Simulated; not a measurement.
# What a change does: single-point calculation on ZnO

System: ZnO (8 atoms in the cell).
Method of the first run: DFT, PBE, plane waves, PAW, no spin polarisation.

The structure was built on a prototype by a generator. The geometry comes from this level: PBE. Text and figures count atoms from 1; the logs count them from 0 in places.

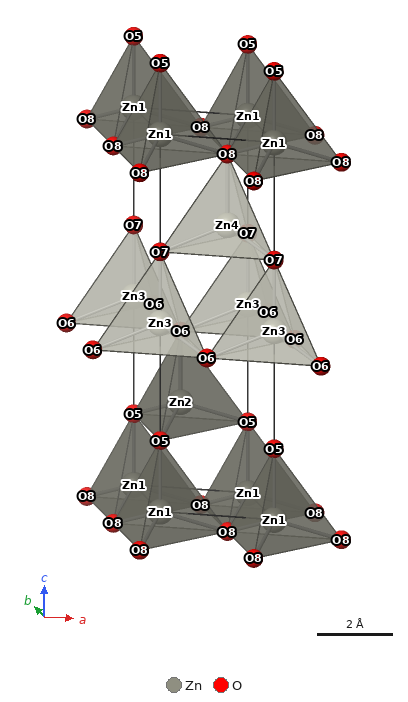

The structure as given in the input (polyhedral view of the cell of the calculation, seen slightly off an axis; polyhedra are completed across the faces of the cell; atoms are numbered from 1 in the order of the input).

**The input, the first run**
```yaml
crystal:
  lattice:
    - [3.205002502, 0.0, 0.0]
    - [-1.602501251, 2.7756135859, 0.0]
    - [0.0, 0.0, 10.4132773869]
  atoms:
    - { symbol: Zn, position: [0.0, 0.0, -0.0005573107] }
    - { symbol: Zn, position: [0.3333333333, 0.6666666667, 0.2496497194] }
    - { symbol: Zn, position: [0.0, 0.0, 0.4994426893] }
    - { symbol: Zn, position: [0.6666666667, 0.3333333333, 0.7496497194] }
    - { symbol: O, position: [0.0, 0.0, 0.188073135] }
    - { symbol: O, position: [0.3333333333, 0.6666666667, 0.4378344562] }
    - { symbol: O, position: [0.0, 0.0, 0.688073135] }
    - { symbol: O, position: [0.6666666667, 0.3333333333, 0.9378344562] }
kpoints:
  mp_grid: { grid: [9, 9, 2] }
hamiltonian:
  xc: pbe
scf:
  occupations: { method: fixed }
  n_extra_bands: 6
output:
  forces: true
  stress: true
  eigenvalues: true
```

Command:
```bash
dft run input.yaml --threads 2 --pin off --max-ram 3686MiB --backend cpu --events-out ev --progress --plain --runs-dir out
```

Hardware: 2 threads of Arm Neoverse V1, 24 GiB of memory available, shared host.

**Output, shortened to warnings, some set-up lines, iterations and results (the first run)**
```
Basis set: ecut = 420 eV, 1811 PW (Γ), exchange–correlation on 48×48×144 points (8 copies of the dense FFT grid, shifted against one another)
Symmetry: 12 space group operations
k-points: 24 of 162
Initial density: superposition of atomic densities (neutral atoms: chi_scale 0, normalization atom), corrected by the library's trained network
[...]
SCF iter   1: F=—  HF=-15547.193415 eV  |F-HF|=—  |Δ(HF+E_count)|=         —  Δρ=7.90e-4  dr2=3.11e-4  ethr=1.77e-3  ⟨swp⟩=5.1  Hψ=3242  notcnv=0  defer=87
SCF iter   2: F=—  HF=-15547.196610 eV  |F-HF|=—  |Δ(HF+E_count)|=   3.20e-3  Δρ=4.96e-4  dr2=1.24e-4  ethr=4.31e-7  ⟨swp⟩=3.0  Hψ=2587  notcnv=0  defer=96
SCF iter   3: F=—  HF=-15547.196726 eV  |F-HF|=—  |Δ(HF+E_count)|=   1.16e-4  Δρ=2.85e-4  dr2=5.67e-5  ethr=1.73e-7  ⟨swp⟩=2.1  Hψ=1655  notcnv=0  defer=75
SCF iter   4: F=—  HF=-15547.196911 eV  |F-HF|=—  |Δ(HF+E_count)|=   1.85e-4  Δρ=1.78e-4  dr2=2.19e-5  ethr=7.88e-8  ⟨swp⟩=2.0  Hψ=1877  notcnv=0  defer=95
SCF iter   5: F=—  HF=-15547.196906 eV  |F-HF|=—  |Δ(HF+E_count)|=   4.78e-6  Δρ=6.11e-5  dr2=2.63e-6  ethr=3.05e-8  ⟨swp⟩=2.0  Hψ=1721  notcnv=0  defer=95
SCF iter   6: F=—  HF=-15547.196907 eV  |F-HF|=—  |Δ(HF+E_count)|=   7.15e-7  Δρ=1.99e-5  dr2=4.98e-7  ethr=3.65e-9  ⟨swp⟩=2.0  Hψ=1737  notcnv=0  defer=95
SCF iter   7: F=—  HF=-15547.196907 eV  |F-HF|=—  |Δ(HF+E_count)|=   8.36e-8  Δρ=1.40e-5  dr2=1.11e-7  ethr=6.91e-10  ⟨swp⟩=2.0  Hψ=1735  notcnv=0  defer=95
SCF iter   8: F=-15547.196907 eV  HF=-15547.196907 eV  |F-HF|=2.40e-9  |Δ(HF+E_count)|=   6.38e-8  Δρ=4.05e-6  dr2=1.29e-8  ethr=1.39e-10  ⟨swp⟩=10.2  Hψ=4623  notcnv=0
SCF 1 converged in 8 iterations: F = -15547.196907 eV  dr2 = 1.29e-8
SCF converged after 8 iterations
Free energy (F): -15547.196907 eV
Harris-Foulkes:  -15547.196907 eV  (|F-HF|=2.40e-9)
Internal energy: -15547.196907 eV  (E = F + TS)
E sigma→0 (E₀):  -15547.196907 eV
Fermi energy:    7.645028 eV
--- Per-component energies (eV) ---
  E_band       = 153.979270
  E_kinetic    = 1226.875360
  E_local      = -7913.697900  (includes V_loc(G=0)·N_el)
  E_nonlocal   = 2670.770897
  E_hartree    = 3254.492417
  E_xc         = -841.290748
  E_vxc        = -581.599329  (∫ρ·V_xc dr)
  E_paw        = -7960.403806  (= ΣΔE_a)
  E_vpaw       = -1757.363936  (= ΣTr[D̂ρ^β])
  E_aug_tail   = 0.008561  (compensation charges beyond the density's cutoff)
  E_ewald      = -5983.951687
  E_smearing   = -0.000000  (= −TS)
  E_closure    = 0.000000  (closes the sum)
  Σ components = -15547.196907   (vs F -15547.196907, Δ=0.00e0)
--- Forces (eV/Å), atoms counted from 1 ---
  atom   1  Zn     0.00000000     0.00000000     0.01260195
  atom   2  Zn     0.00000000     0.00000000    -0.00982346
  atom   3  Zn     0.00000000    -0.00000000     0.01260195
  atom   4  Zn     0.00000000    -0.00000000    -0.00982346
  atom   5  O     -0.00000000     0.00000000    -0.00532562
  atom   6  O     -0.00000000    -0.00000000     0.00253704
  atom   7  O     -0.00000000    -0.00000000    -0.00532562
  atom   8  O     -0.00000000     0.00000000     0.00253704
  max |Σ_I F_I| component: 2.02e-5 eV/Å
--- Stress (GPa, compression-positive) ---
        9.154094       0.000000      -0.000000
        0.000000       9.154094       0.000000
       -0.000000       0.000000       9.114960
  P = ⅓ Tr σ = 9.1410 GPa (91.410 kbar)
```

The input of the second run differs as follows (lines with − go, lines with + come):
```diff
-    - [3.205002502, 0.0, 0.0]
-    - [-1.602501251, 2.7756135859, 0.0]
-    - [0.0, 0.0, 10.4132773869]
+    - [3.2717925187, 0.0, 0.0]
+    - [-1.6358962594, 2.8334554371, 0.0]
+    - [0.0, 0.0, 10.6302828248]
```

What does this change do to the results?

With the same functional and potentials, the second run lies 19.9 meV per atom lower. The gap on the mesh goes from 0.77 to 0.69 eV. The pressure goes from 9.14 to 0.00 GPa. The volume per atom goes from 11.58 to 12.32 Å³. The cell is scaled evenly with the atoms at fixed fractional positions, so −ΔP/Δ ln V estimates the bulk modulus midway between the two volumes: about 150 GPa. The SCF takes 7 iterations against 8. The plane waves at Γ go from 1811 to 1955.

**Output, shortened to warnings, some set-up lines, iterations and results (the second run)**
```
Basis set: ecut = 420 eV, 1955 PW (Γ), exchange–correlation on 48×48×144 points (8 copies of the dense FFT grid, shifted against one another)
Symmetry: 12 space group operations
k-points: 24 of 162
Initial density: superposition of atomic densities (neutral atoms: chi_scale 0, normalization atom), corrected by the library's trained network
[...]
SCF iter   1: F=—  HF=-15547.352761 eV  |F-HF|=—  |Δ(HF+E_count)|=         —  Δρ=6.13e-4  dr2=1.53e-4  ethr=1.77e-3  ⟨swp⟩=4.9  Hψ=3179  notcnv=0  defer=87
SCF iter   2: F=—  HF=-15547.356104 eV  |F-HF|=—  |Δ(HF+E_count)|=   3.34e-3  Δρ=4.65e-4  dr2=9.63e-5  ethr=2.12e-7  ⟨swp⟩=3.0  Hψ=2750  notcnv=0  defer=96
SCF iter   3: F=—  HF=-15547.356266 eV  |F-HF|=—  |Δ(HF+E_count)|=   1.62e-4  Δρ=2.64e-4  dr2=3.98e-5  ethr=1.34e-7  ⟨swp⟩=2.0  Hψ=1718  notcnv=0  defer=77
SCF iter   4: F=—  HF=-15547.356361 eV  |F-HF|=—  |Δ(HF+E_count)|=   9.49e-5  Δρ=9.11e-5  dr2=7.49e-6  ethr=5.53e-8  ⟨swp⟩=2.0  Hψ=1784  notcnv=0  defer=96
SCF iter   5: F=—  HF=-15547.356361 eV  |F-HF|=—  |Δ(HF+E_count)|=   2.29e-8  Δρ=3.80e-5  dr2=1.74e-6  ethr=1.04e-8  ⟨swp⟩=2.0  Hψ=1784  notcnv=0  defer=96
SCF iter   6: F=—  HF=-15547.356361 eV  |F-HF|=—  |Δ(HF+E_count)|=   1.83e-7  Δρ=1.77e-5  dr2=4.30e-7  ethr=2.42e-9  ⟨swp⟩=2.0  Hψ=1742  notcnv=0  defer=96
SCF iter   7: F=-15547.356361 eV  HF=-15547.356361 eV  |F-HF|=7.43e-8  |Δ(HF+E_count)|=   1.84e-7  Δρ=1.02e-5  dr2=7.73e-8  ethr=1.39e-10  ⟨swp⟩=9.4  Hψ=5384  notcnv=0
SCF 1 converged in 7 iterations: F = -15547.356361 eV  dr2 = 7.73e-8
SCF converged after 7 iterations
Free energy (F): -15547.356361 eV
Harris-Foulkes:  -15547.356361 eV  (|F-HF|=7.43e-8)
Internal energy: -15547.356361 eV  (E = F + TS)
E sigma→0 (E₀):  -15547.356361 eV
Fermi energy:    6.715550 eV
--- Per-component energies (eV) ---
  E_band       = 101.750045
  E_kinetic    = 1219.981665
  E_local      = -8101.056503  (includes V_loc(G=0)·N_el)
  E_nonlocal   = 2670.218063
  E_hartree    = 3324.960128
  E_xc         = -838.618667
  E_vxc        = -577.944934  (∫ρ·V_xc dr)
  E_paw        = -7961.053270  (= ΣΔE_a)
  E_vpaw       = -1759.371083  (= ΣTr[D̂ρ^β])
  E_aug_tail   = 0.008170  (compensation charges beyond the density's cutoff)
  E_ewald      = -5861.795948
  E_smearing   = -0.000000  (= −TS)
  E_closure    = 0.000000  (closes the sum)
  Σ components = -15547.356361   (vs F -15547.356361, Δ=0.00e0)
--- Forces (eV/Å), atoms counted from 1 ---
  atom   1  Zn     0.00000000     0.00000000    -0.00087252
  atom   2  Zn     0.00000000     0.00000000    -0.00051770
  atom   3  Zn    -0.00000000    -0.00000000    -0.00087252
  atom   4  Zn    -0.00000000    -0.00000000    -0.00051770
  atom   5  O      0.00000000     0.00000000     0.00088981
  atom   6  O     -0.00000000    -0.00000000     0.00050143
  atom   7  O     -0.00000000    -0.00000000     0.00088981
  atom   8  O      0.00000000     0.00000000     0.00050143
  max |Σ_I F_I| component: 2.03e-6 eV/Å
--- Stress (GPa, compression-positive) ---
       -0.001995       0.000000      -0.000000
        0.000000      -0.001995      -0.000000
       -0.000000      -0.000000       0.003277
  P = ⅓ Tr σ = -0.0002 GPa (-0.002 kbar)
```

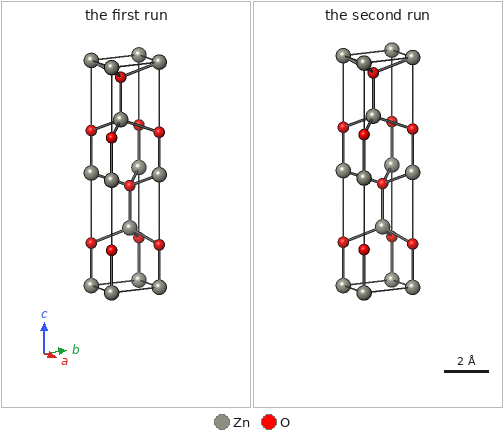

The two input geometries at one scale (ball-and-stick view of the cell of the calculation, seen slightly off an axis). The atoms keep their places relative to the cell (all moves are under 0.005 Å). Cell: a = b 3.205 → 3.272 Å (+2.1 %), c 10.413 → 10.630 Å (+2.1 %). Volume +6.4 %. Among the contacts that change: O–Zn 1.964 → 2.005 Å.

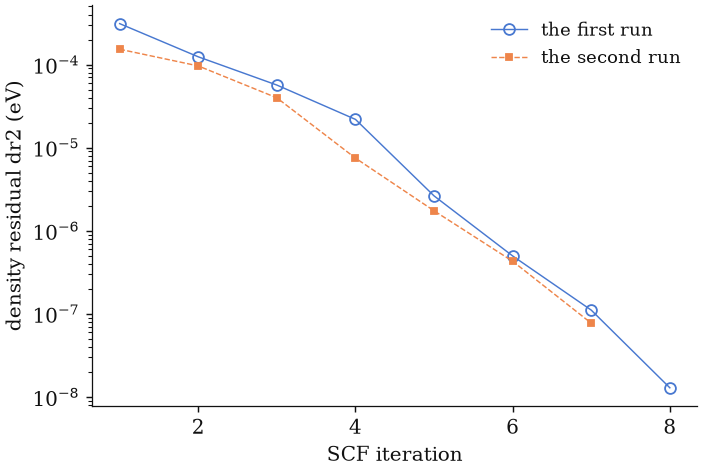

Convergence of the two runs: density residual dr2 against the SCF iteration. The first run takes 8 iterations in all, and the second run takes 7.

**The two runs side by side**

```csv
quantity,the first run,the second run
outcome,converged,converged
free energy per atom (eV),−1943.3996,−1943.4195
gap on the mesh (eV),0.77,0.69
pressure (GPa),9.14,0.00
volume per atom (Å³),11.58,12.32
largest force (eV/Å),0.013,0.001
SCF iterations,8,7
irreducible k-points,24,24
plane waves at Γ,1811,1955
wall time (shared host),5.1 s,5.3 s
```

For the first run: The cell is under a pressure of 9.1 GPa at this level, so it is not at its volume of zero pressure.
